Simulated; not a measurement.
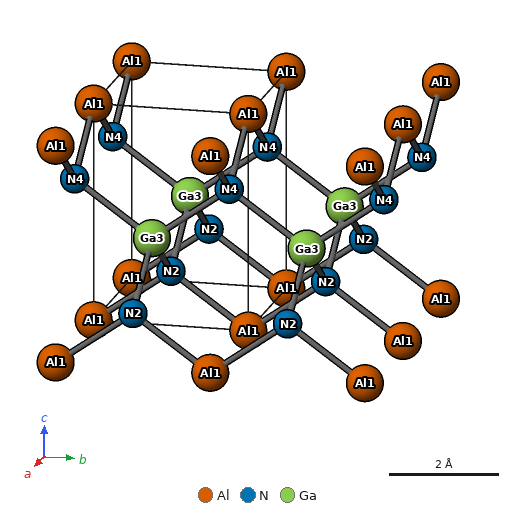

A crystal of AlGaN2 (a generated structure, set up in P-4m2), before the relaxation. A ball-and-stick model of the cell of the calculation, repeated 2 × 2 × 1 with one cell outlined, seen slightly off an axis.

The calculation used DFT, PBE, plane waves, PAW.

The input:
```yaml
crystal:
  lattice:
    - [2.9480425551, 0.0, 0.0]
    - [0.0, 2.9480425551, 0.0]
    - [0.0, 0.0, 4.1691617639]
  atoms:
    - { symbol: Al, position: [0.0, 0.0, 0.0] }
    - { symbol: "N", position: [0.0, 0.5, 0.25] }
    - { symbol: Ga, position: [0.5, 0.5, 0.5] }
    - { symbol: "N", position: [0.5, 0.0, 0.75] }
kpoints:
  mp_grid: { grid: [8, 8, 6] }
hamiltonian:
  xc: pbe
scf:
  occupations: { method: fermi_dirac, width: 0.02 }
relax:
  f_tol: 0.005
  cell: {}
```

Run as
```bash
dft run input.yaml --threads 2 --pin off --max-ram 2211MiB --backend cpu --events-out ev --progress --plain --runs-dir out
```

Where does the relaxation end?

The largest moves relative to the cell, 0.052 Å, are those of N2 and N4. N4 goes along +c. Al and Ga stay in place. The volume changes by +23.6 %, with a = b 2.948 → 3.168 Å (+7.5 %), c 4.169 → 4.463 Å (+7.1 %). Some distances before and after: Ga3–N4 1.805 → 1.968 Å, Al1–N2 1.805 → 1.908 Å. Bond angles that change, for instance: Al1–N4–Al1 109.5° → 112.3°, N2–Al1–N2 109.5° → 112.3°, Ga3–N4–Ga3 109.5° → 107.2°. The space group stays P-4m2 (No. 115). Over 7 accepted moves (9 points after the start) the energy falls by 1.439 eV per cell of the calculation. The largest force component goes from 2 to 0.0004 eV/Å. Pressure: 61.02 GPa at the start and 0.01 GPa at the end. The SCF was repeated twice at an unchanged geometry on a basis and grid sized afresh for the cell, which shifted the energy by 70.2 meV per cell of the calculation at most. Cost: 16 s on 2 threads of Arm Neoverse V2, with other jobs on the host, peak memory 0.35 GiB.

Step by step:

```csv
step,"E − E(0), meV/atom","largest force component, eV/Å","pressure, GPa","volume, Å³/atom",note
0,0.00,1.9751,61.02,9.059,
1,-264.36,0.7269,25.01,10.020,
2,-337.80,0.1701,5.18,10.817,
3,-341.52,0.0355,0.62,11.046,
4,-341.51,0.0308,0.05,11.076,
5,-341.51,0.0045,0.03,11.078,
6,-359.05,0.0061,2.06,11.078,"same geometry, new basis"
7,-359.47,0.0008,0.18,11.189,
8,-359.44,0.0006,0.00,11.200,
9,-359.81,0.0004,0.01,11.200,"same geometry, new basis"
```

Final geometry:

```xyz
4
Lattice="3.1682 0.0000 0.0000 0.0000 3.1682 0.0000 0.0000 0.0000 4.4631" Properties=species:S:1:pos:R:3 pbc="T T T"
Al    3.1682    3.1682    4.4631
N     3.1682    1.5841    1.0635
Ga    1.5841    1.5841    2.2315
N     1.5841    3.1682    3.3996
```

The end point in the same view:

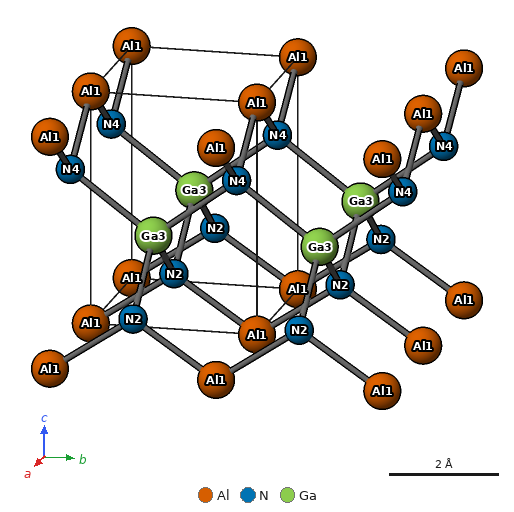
